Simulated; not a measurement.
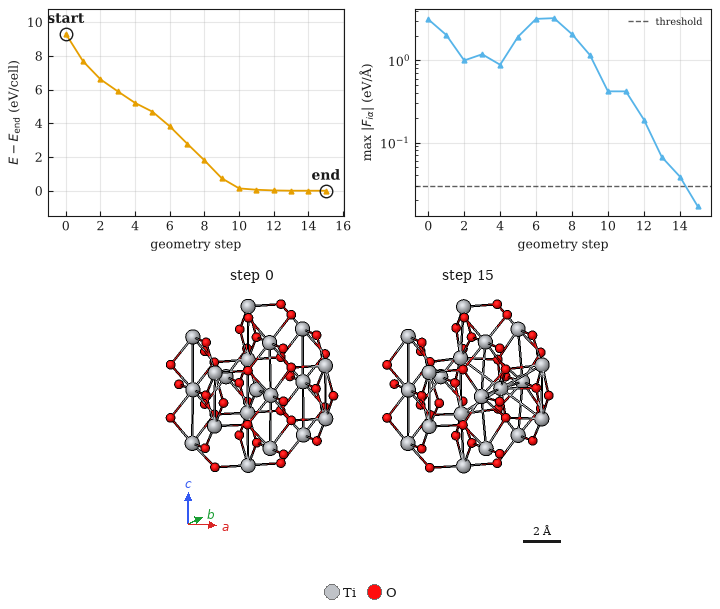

First and last geometry of a relaxation of a defect cell of composition Ti25O47 (cell charge −2), with the history of the run. The picture is a ball-and-stick view of the atoms within 5.0 Å of the atom that moves most (axes of the cell of the calculation (origin shifted)), seen slightly off an axis.

The calculation used an electronic-structure code, DFT, PBEsol, PAW, plane waves. (plane-wave cutoff 420 eV; k-point mesh 1 × 1 × 1; mesh shifted by (0.25, 0.25, 0.25); no spin polarisation; atoms relaxed in a fixed cell; force threshold 0.03 eV/Å; at most 80 steps)

Question: What do the curves and the structures tell?

Answer: It converged. The largest move is that of a Ti atom, 1.58 Å along [3 2 0]. By element the largest moves are Ti 1.58 Å, O 0.25 Å. The cell stays as it was. Among the contacts that change: O–Ti 3.297 → 1.966 Å, Ti–Ti 4.112 → 2.871 Å, Ti–Ti 4.078 → 2.862 Å, Ti–Ti 1.936 → 2.862 Å. New near contacts form, among them: O–Ti (2.74 → 2.01 Å), O–Ti (2.77 → 2.00 Å), O–Ti (2.77 → 2.04 Å), O–Ti (2.78 → 2.02 Å). Among the angles between lasting bonds that change: Ti–Ti–Ti 130.7° → 89.4°, Ti–Ti–Ti 130.7° → 91.4°, Ti–Ti–Ti 98.5° → 65.5°. The energy falls by 9.302 eV per cell of the calculation in 15 geometry steps. The largest force component goes from 3.2 to 0.017 eV/Å.

```csv
step,"E − E(0), meV/atom","largest force component, eV/Å"
0,0.00,3.1535
1,-22.65,2.0364
2,-37.44,0.9961
3,-47.36,1.1849
4,-56.89,0.8830
5,-64.13,1.9413
6,-76.19,3.1908
7,-90.39,3.2562
8,-104.21,2.0801
9,-118.97,1.1570
10,-127.27,0.4194
11,-128.39,0.4189
12,-128.94,0.1900
13,-129.17,0.0665
14,-129.18,0.0386
15,-129.19,0.0167
```

Limits of the set-up: the cell is charged, on a uniform background, and energies carry no finite-size correction.

Timing: the PBEsol relaxation behind this (72 atoms in its input) took 13 s of wall time on one NVIDIA GB200 GPU, with 8 threads of Arm Neoverse V2. Launch command: `dft run in.yaml --threads 8 --pin off --max-ram 118750MiB --runs-dir r --events-out ev --progress --plain --backend cuda --devices 0, --max-vram 170GiB`. The host was shared, and the program was a development build.
